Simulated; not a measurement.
Consider TaF5.

The calculation's input:

```
crystal:
  lattice:
    - [4.0202671449, 0.0, 0.0]
    - [-2.0101335724, 3.4816534774, 0.0]
    - [0.0, 0.0, 4.5340635956]
  atoms:
    - { symbol: Ta, position: [0.0, 0.0, 0.0], spin: 0.96 }
    - { symbol: F, position: [0.5, 0.0, 0.5], spin: 0.5 }
    - { symbol: F, position: [0.5, 0.5, 0.5], spin: 0.5 }
    - { symbol: F, position: [0.0, 0.5, 0.5], spin: 0.5 }
    - { symbol: F, position: [0.3333333333, 0.6666666667, 0.0] }
    - { symbol: F, position: [0.6666666667, 0.3333333333, 0.0] }
basis:
  ecutwfc: 420
kpoints:
  mp_grid: { grid: [12, 12, 8] }
hamiltonian:
  xc: pbe
scf:
  occupations: { method: gaussian, width: 0.1 }
output:
  forces: true
  stress: true
  eigenvalues: true
  populations: true
  write_density: true
  write_potential: true
  elf: true
  volumetric_format: npy
magnetization:
  spin_polarized: true
relax:
  adjacent_minimum: "off"
  f_tol: 0.01
  max_steps: 80
  cell: { stress_tol: 0.05 }
```

Launched as:

```sh
dft run input.yaml --threads 1 --pin off --max-ram 2048MiB --backend cpu --events-out ev --progress --plain --runs-dir out
```

Below, planes, directions and counts refer to the conventional cell (a = 4.02 Å, b = 4.02 Å, c = 4.54 Å, α = 90.00°, β = 90.00°, γ = 120.00°).

The fields are those of the relaxed geometry.

Space group P6/mmm; a structure generated by program, which may or may not match a known phase; spin-polarised.

These are results of an electronic-structure code, DFT PBE, scalar-relativistic, plane waves, PAW, not measurements.

Predict the valence pseudo-density, electron localisation function and spin density between the atoms.

Answer. Ta–F (2.32 Å): the density is about 0.31 e/Å³ at the midpoint; the ELF peaks at about 0.80 in the valence shell of F, 0.6 Å from its nucleus, and is about 0.10 at the midpoint (no localised pair shows between them).
The spin density sits on Ta: +0.9 μB; F: +0.4 μB (×3) in one cell of 6 atoms: parallel moments (a ferromagnetic arrangement) in this solution. The cell of the calculation (6 atoms) carries 2.7 μB of net spin moment.

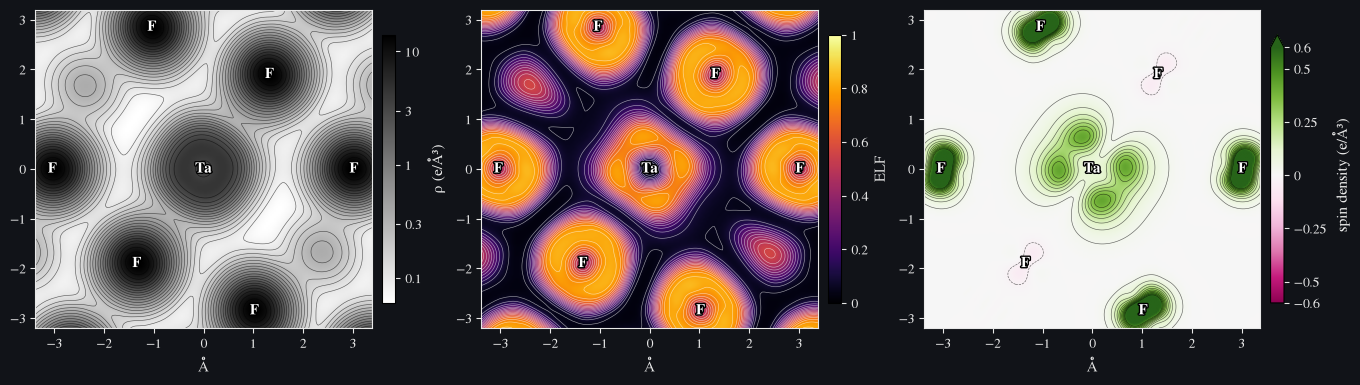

Computed valence pseudo-density, electron localisation function and spin density on the (111) plane of the conventional cell, in this order. Atoms just off the plane (F, 0.9 Å away) can leave unmarked features too.

Core electrons are frozen (PAW), and the valence fields are smoothed inside the atomic spheres.

Run time: the PBE cell relaxation behind this (6 atoms in its input) took 74 s of wall time on one thread of Arm Neoverse V2, with a peak memory of 0.54 GiB. The host was shared, so the time is rough. The program was a development build.
